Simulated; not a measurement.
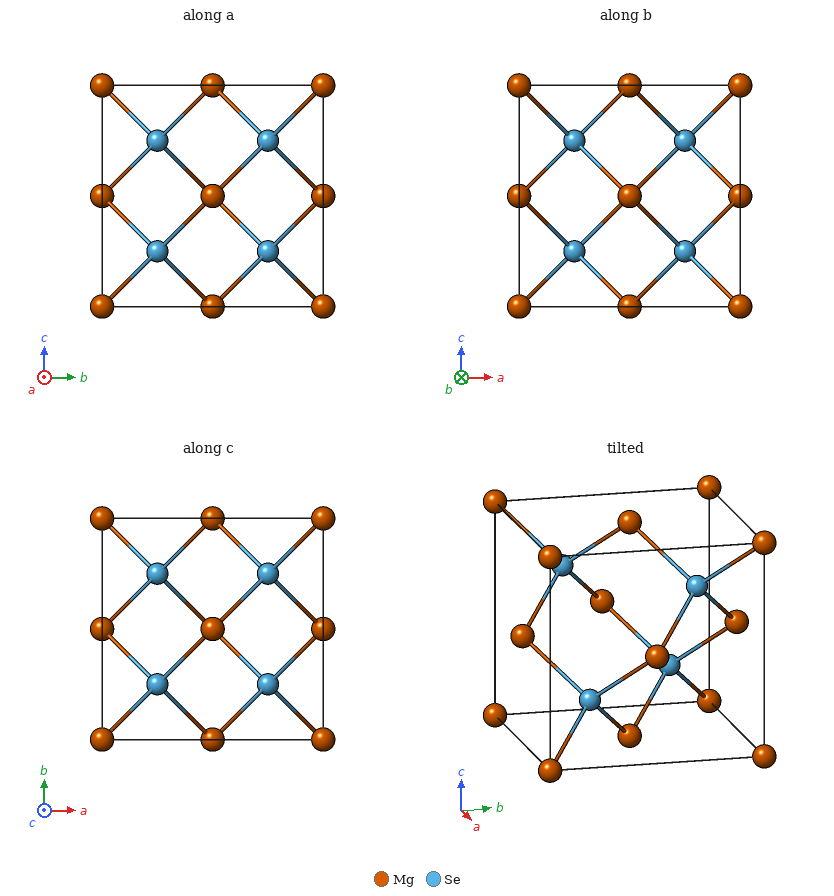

The image is a ball-and-stick drawing of a crystal, viewed along the a axis, along the b axis, along the c axis and slightly off an axis. The outline marks the conventional unit cell.

Lattice parameters: a = 5.947 Å, b = 5.947 Å, c = 5.947 Å, α = 90.00°, β = 90.00°, γ = 90.00°. Put a along x and b in the xy plane.

From the views, write a POSCAR file.

```
Mg Se
1.0
     5.947    0.000    0.000
     0.000    5.947    0.000
     0.000    0.000    5.947
Mg Se
4 4
Direct
  0.0000 0.0000 0.0000
  0.0000 0.5000 0.5000
  0.5000 0.0000 0.5000
  0.5000 0.5000 0.0000
  0.2500 0.2500 0.7500
  0.2500 0.7500 0.2500
  0.7500 0.2500 0.2500
  0.7500 0.7500 0.7500
```

The cell started as a structure type filled with these elements by a generator (whether the compound takes this form wasn't checked). Earlier steps of the study may have refined or changed the cell and positions. It was run through an electronic-structure code as a DFT input.

Run time: the PBE single point behind this (2 atoms in its input) took 0.47 s of wall time on 4 threads of Arm Neoverse V2. The host was shared with other jobs. The program was a development build.
